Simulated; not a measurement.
# Band-structure calculation, with input and output: FeCo

System: FeCo (Pm-3m, 2 atoms in the cell).
Method: DFT PBE, scalar-relativistic, plane waves, PAW, spin-polarised.

The structure was made by a generator, so it may or may not be a known phase. Figures and captions count atoms from 1; the log counts them from 0 in places.

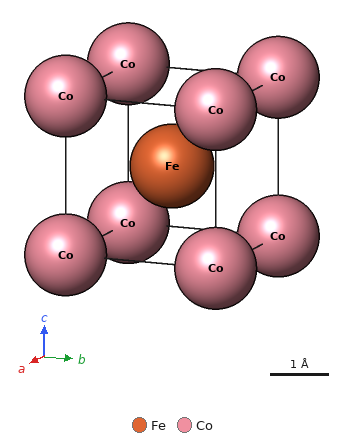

Figure 1. The structure as given in the input (spheres-only view of the cell of the calculation, seen slightly off an axis).

**Results in brief**

```csv
quantity,value
outcome,converged
space group (tolerance 0.01 Å),Pm-3m (221)
electrons treated,33
free energy,−9606.7709 eV
Fermi energy,18.369 eV
gap on the k-point mesh,none (metallic)
net moment of the cell,−4.53 μB
integrated absolute moment,4.80 μB
pressure,0.00 GPa
largest force (length of the vector),under 0.001 eV/Å
hardware,"1 thread of Intel Xeon (Granite Rapids), 32 GiB of memory available, shared host"
wall time,29 s
peak memory,0.56 GiB
```

**Remarks**

Notes on the run: no lower state was ruled out.

**Input file**
```yaml
crystal:
  lattice:
    - [2.8448463959, 0.0, 0.0]
    - [0.0, 2.8448463959, 0.0]
    - [0.0, 0.0, 2.8448463959]
  atoms:
    - { symbol: Fe, position: [0.5, 0.5, 0.5], spin: -3.09 }
    - { symbol: Co, position: [0.0, 0.0, 0.0], spin: -2.01 }
basis:
  ecutwfc: 420
kpoints:
  mp_grid: { grid: [20, 20, 20] }
  band_path:
    path:
      - [[0.0, 0.0, 0.0], [0.0, 0.5, 0.0], [0.5, 0.5, 0.0], [0.0, 0.0, 0.0], [0.5, 0.5, 0.5], [0.0, 0.5, 0.0]]
      - [[0.5, 0.5, 0.5], [0.5, 0.5, 0.0]]
    npoints: 14
hamiltonian:
  xc: pbe
scf:
  occupations: { method: gaussian, width: 0.1 }
  n_extra_bands: 6
output:
  forces: true
  stress: true
  eigenvalues: true
  populations: true
  dos: { projected: true, de: 0.02, nscf_kmesh: { grid: [24, 24, 24] } }
  bader: true
  write_density: true
  write_potential: true
  elf: true
  volumetric_format: npy
magnetization:
  spin_polarized: true
checkpoint:
  read: start.run
  write: ck
  compress: false
  write_wavefunctions: false
  write_every: 100000
```

Launch command:
```bash
dft run input.yaml --threads 1 --pin off --max-ram 2560MiB --backend cpu --events-out ev --progress --plain --runs-dir out
```

**Log**
```
Warning: the band count 23 (scf.n_extra_bands) hosts the net moment |M| = 5.1000 μB (N_el = 33) but caps the reachable moment at 2·n_bands − N_el = 13.0000 μB, below the 24 bands that the automatic rule leaves for it — a moment growing past the seed, or the majority channel's smearing tail, pins there with fewer empty majority states than that count leaves; raise or omit scf.n_extra_bands unless the cap is intended
Warning: checkpoint.read: spin seed differs: saved 2e5de5956109…, current db0d564efc16…; the loaded state replaces the seed-built initial guess (but the starting_ns of a DFT+U solve that opens without the state's occupation matrices), so the run may converge into the producing seed's basin, or, where the symmetry group that follows from this deck's starting moments and starting_ns does not hold the saved magnetisation, lose that magnetisation at its first build. Where atoms have moved since the state was saved, this difference can also decide whether moments are moved with them. A self-consistent run of this deck without the state starts from its starting moments and, under a DFT+U term, its starting_ns
scf.n_extra_bands = 6 over 17 filled bands (N_el = 33.0): the run solves 23 bands
Engine: dft, x86_64-unknown-linux-gnu
Pseudopotentials: kind: paw
Pseudopotential: Fe, paw, valence charge 16, recommended cutoff 420 eV (normal), Fe.paw
Pseudopotential: Co, paw, valence charge 17, recommended cutoff 420 eV (normal), Co.paw
Functional definition: PBE
  parameter kappa = 0.804
  parameter beta = 0.06672455060314922
  exchange = pbe_x(kappa = kappa, mu = beta*pi^2/3)
  correlation = pbe_c(beta = beta)
Crystal: 2 atoms, lattice volume = 23.024 Å³
Basis set: ecut = 420 eV, 461 PW (Γ), exchange–correlation on 40×40×40 points (8 copies of the dense FFT grid, shifted against one another)
Bands: 23, of which v1, the nominal top of the filled ones, is band 17 counted from 1 (16 counted from 0)
Symmetry: 48 space group operations
Space group: Pm-3m (ITA 221), of the structure as read, at distance tolerance 2.8e-5 Å
Magnetic group: BNS 221.92 (UNI 1594), of the structure as read, at distance tolerance 2.8e-5 Å
k-points: 286 of 8000
Non-local potential: Fe, projectors of the file, l = 0: 3, l = 1: 2, l = 2: 3, l = 3: 1
Non-local potential: Co, projectors of the file, l = 0: 3, l = 1: 2, l = 2: 3, l = 3: 1
PAW form: soft (Blöchl's): semilocal exchange-correlation on the pseudo side does not see the compensation charge
PAW one-centre angular grid: Fe, 590 points (default); XC on 64 Gauss nodes
PAW one-centre angular grid: Co, 590 points (default); XC on 64 Gauss nodes
Initial density: read from a saved state, or passed on in memory by an earlier SCF of this step, an earlier step, the calling program or the single point that the run made first
Stability of the state it starts from, as read at its close in the collinear treatment: not read negative (Ritz values of 1 − χ₀K, real part plus size of imaginary part, from 0.42 to 0.53, by its mixing steps under the symmetry group of the SCF that read it); its run was given moments
Starting moments: Σ|m| = 5.1 μB on 2 of 2 sites; this step starts from the density that it was given
Initial wavefunctions: pseudopotential atomic-orbital guess
Functional: x = pbe(κ = 0.804, μ = 0.2195149727645171), c = pbe(β = 0.06672455060314922)
iter 1 solved again at ethr=3.30e-9 eV; its pass at ethr=3.10e-3 eV (dr2=1.09e-6 eV) is discarded
SCF iter   1: F=—  HF=-9606.770905 eV  |F-HF|=—  |Δ(HF+E_count)|=         —  Δρ=3.47e-7 (↑3.47e-7 ↓3.47e-7)  dr2=5.01e-11  dr2_m=8.23e-12  M=-4.529 μB ∫|m|=4.797 μB  β_m=0.30  ethr=3.30e-9  ⟨swp⟩=4.0  Hψ=94832  notcnv=0
preconditioner: auto → none  [metal: Δε(μ)=0.005 eV  Ē_g=8.963 eV  σ=0.100 eV  W_gap=0.03  n_scr=6 (ndim 8)  ℏωp=31.9 eV  f_vac=0.000  D(μ)=1.44/eV (n_scr^D=18)]
SCF iter   2: F=-9606.770905 eV  HF=-9606.770905 eV  |F-HF|=3.00e-10  |Δ(HF+E_count)|=   3.56e-8  Δρ=1.04e-6 (↑1.04e-6 ↓4.21e-7)  dr2=3.34e-10  dr2_m=3.16e-11  M=-4.529 μB ∫|m|=4.797 μB  ethr=1.00e-12  ⟨swp⟩=8.1  Hψ=68642  notcnv=0
SCF 1 converged in 2 iterations: F = -9606.770905 eV  dr2 = 3.34e-10
  greatest PAW one-centre occupation: 1.002 electrons in one spin orbital (limit 2), on the Fe atom at site 0 (counted from 0), in its partial waves of l = 1
NSCF: frozen V_eff on 86 k-points
NSCF: frozen V_eff on 455 k-points
SCF converged after 2 iterations
Magnetization: -4.5292 μB (14.2354 up, 18.7646 down)
Absolute magnetization: 4.7980 μB (∫|ρ↑−ρ↓|, with the PAW one-centre terms)
Spin contamination: 0.0829 ħ² per cell (⟨S²⟩ above its minimum at these occupations)
Per-site moments (μB) at R_I (Å): [(-2.8059675828636754, 1.016280065094526), (-1.829106225495123, 1.016280065094526)]
Free energy (F): -9606.770905 eV
Harris-Foulkes:  -9606.770905 eV  (|F-HF|=3.00e-10)
Internal energy: -9606.763690 eV  (E = F + TS)
E sigma→0 (E₀):  -9606.767297 eV
Entropy (-TS):   -0.007216 eV (-3.608 meV/atom)
Fermi energy:    18.369288 eV
--- Per-component energies (eV) ---
  E_band       = -480.919647
  E_kinetic    = 800.734218
  E_local      = -5000.199023  (includes V_loc(G=0)·N_el)
  E_nonlocal   = 674.634850
  E_hartree    = 2094.082048
  E_xc         = -276.082104
  E_vxc        = -355.877455  (∫ρ·V_xc dr)
  E_paw        = -2882.360611  (= ΣΔE_a)
  E_vpaw       = -788.378017  (= ΣTr[D̂ρ^β])
  E_aug_tail   = 0.000712  (compensation charges beyond the density's cutoff)
  E_ewald      = -5017.573780
  E_smearing   = -0.007216  (= −TS)
  E_closure    = -0.000000  (closes the sum)
  Σ components = -9606.770905   (vs F -9606.770905, Δ=0.00e0)
--- Forces (eV/Å), atoms counted from 1 ---
  atom   1  Fe     0.00000000    -0.00000000    -0.00000000
  atom   2  Co    -0.00000000    -0.00000000     0.00000000
  max |Σ_I F_I| component: 3.26e-29 eV/Å
--- Stress (GPa, compression-positive) ---
        0.001220       0.000000       0.000000
        0.000000       0.001220       0.000000
        0.000000       0.000000       0.001220
  P = ⅓ Tr σ = 0.0012 GPa (0.012 kbar)
--- Band table (eV; the first three rows and the last of 572) ---
  k-point 0 ↑: bands = ["-75.8649", "-67.3362", "-39.1576", "-39.1576", "-39.1576", "-33.4102", "-33.4102", "-33.4102", "9.3539", "14.8076", "14.8076", "17.1675", "17.1675", "17.1675", "19.1772", "19.1772", "19.8873", "19.8873", "19.8873", "27.5670", "27.5670", "27.5670", "33.9874"]
  k-point 1 ↑: bands = ["-75.8648", "-67.3361", "-39.1586", "-39.1575", "-39.1575", "-33.4121", "-33.4102", "-33.4102", "9.4054", "14.8238", "14.8323", "17.1644", "17.1644", "17.1809", "19.1500", "19.1876", "19.8332", "19.8332", "19.8724", "27.2383", "27.6763", "27.6763", "33.9979"]
  k-point 2 ↑: bands = ["-75.8645", "-67.3357", "-39.1615", "-39.1571", "-39.1571", "-33.4174", "-33.4100", "-33.4100", "9.5589", "14.8690", "14.9059", "17.1559", "17.1559", "17.2207", "19.0689", "19.2178", "19.6816", "19.6816", "19.8285", "26.4153", "27.9938", "27.9938", "34.0299"]
  k-point 285 ↓: bands = ["-78.1049", "-70.6110", "-41.3813", "-41.3813", "-41.3813", "-36.6787", "-36.6787", "-36.6787", "14.2456", "14.2456", "14.2456", "14.5443", "14.5443", "14.5443", "16.4334", "16.4334", "16.6397", "16.6397", "25.9081", "25.9081", "25.9081", "25.9822", "25.9822"]
--- Löwdin populations: 2 sites ---
  site symbol       q [e]    m [muB]
     0     Fe     15.7417    -2.8641
     1     Co     16.7722    -1.8192
  spilling = 0.014730 (of n_electrons = 33.000000)
--- Bader charges: 2 sites ---
  site symbol  charge [e]  shift [e]    m [muB]
     0     Fe      0.2044     0.0008    -2.7911
     1     Co     -0.2044     0.0008    -1.7381
  estimated error of the sums over rays = 4.5e-4 e
```

**File bader_charges.tsv**
```
# site	symbol	x_ang	y_ang	z_ang	partial_charge_e	electrons	volume_ang3	relative_density_drop	shared_charge_e	partial_wave_shift_e	spin_moment_mub
# quadrature_error_electrons = 4.5e-4
0	Fe	1.4224	1.4224	1.4224	0.20436	25.79564	11.14	-	0.20436	0.00075	-2.79113
1	Co	0.0000	0.0000	0.0000	-0.20436	27.20436	11.88	-	-0.20436	0.00075	-1.73812
```

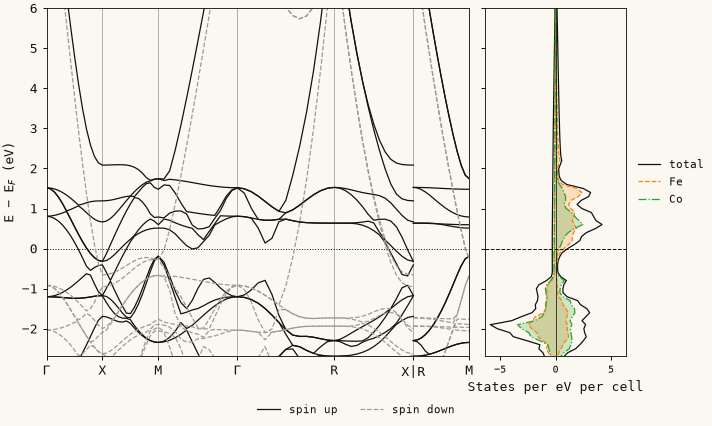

Figure 2. Band structure along Γ–X–M–Γ–R–X|R–M and density of states (projected on Löwdin-orthogonalised atomic shells), with energies from the Fermi level. Bands cross the Fermi level: a metal at this level of theory.

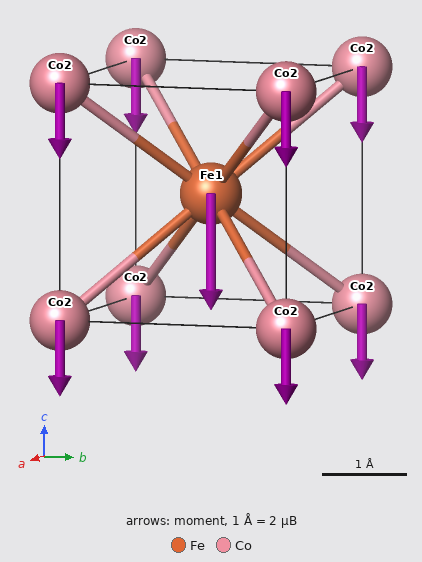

Figure 3. Magnetic moments of the sites as pink arrows (ball-and-stick view of the cell of the calculation, seen slightly off an axis; atoms are numbered from 1 in the order of the input); small moments hardly show. The run is collinear, so the axis drawn is arbitrary. Site moments: Fe1 (−2.81 μB); Co2 (−1.83 μB). They are counted near the atoms and needn't add up to the moment of the cell.

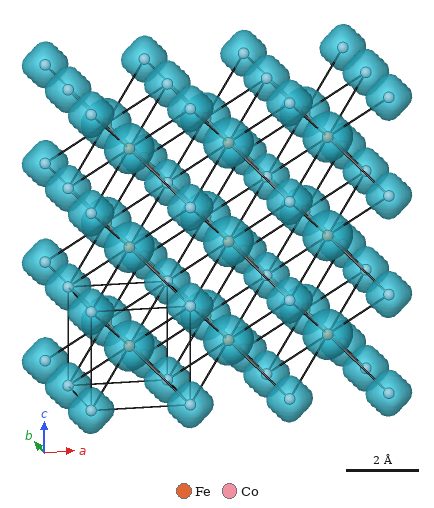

Figure 4. Isosurface of the spin density at −0.5 e/Å³ (cyan), seen slightly off an axis. Sticks mark near contacts. The outline is the cell set on symmetry axes. The cell of the calculation (2 atoms) carries 4.5 μB net. The fields are those of the smooth PAW valence density.

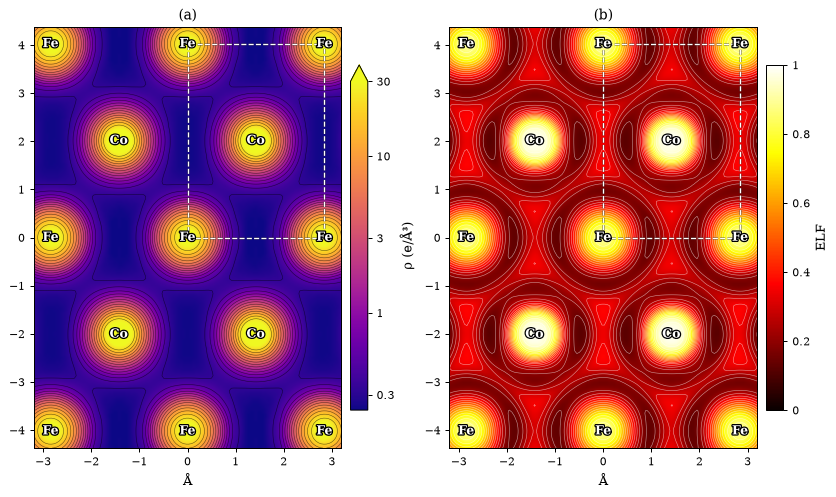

Figure 5. (a) valence electron density; (b) ELF on the (101̄) plane of the conventional cell. Fe–Co (2.46 Å): the density is about 0.35 e/Å³ at the midpoint; the ELF is about 0.25 at the midpoint; no shared electron pair. Away from the nuclei the density in this plane falls to 0.24 e/Å³ at its lowest. The strong features right at Fe and Co lie inside the PAW spheres (semicore, d or f shells) and say nothing about bonding.

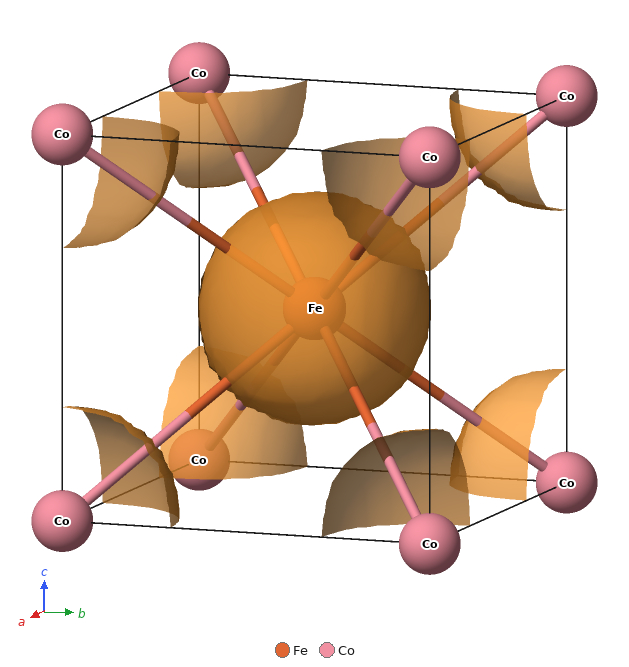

Figure 6. Isosurface of the valence pseudo-density at 0.8 e/Å³ (orange), seen slightly off an axis. Sticks mark near contacts. The outline is the cell set on symmetry axes. At this value the density breaks into separate islands; it holds about 80 % of the electrons treated as valence (semicore included). It is pinched off along the Fe–Co (2.46 Å) contacts. On the grid the lowest density along these lines, outside the cores, is 0.35 e/Å³ (Fe–Co, 2.46 Å).
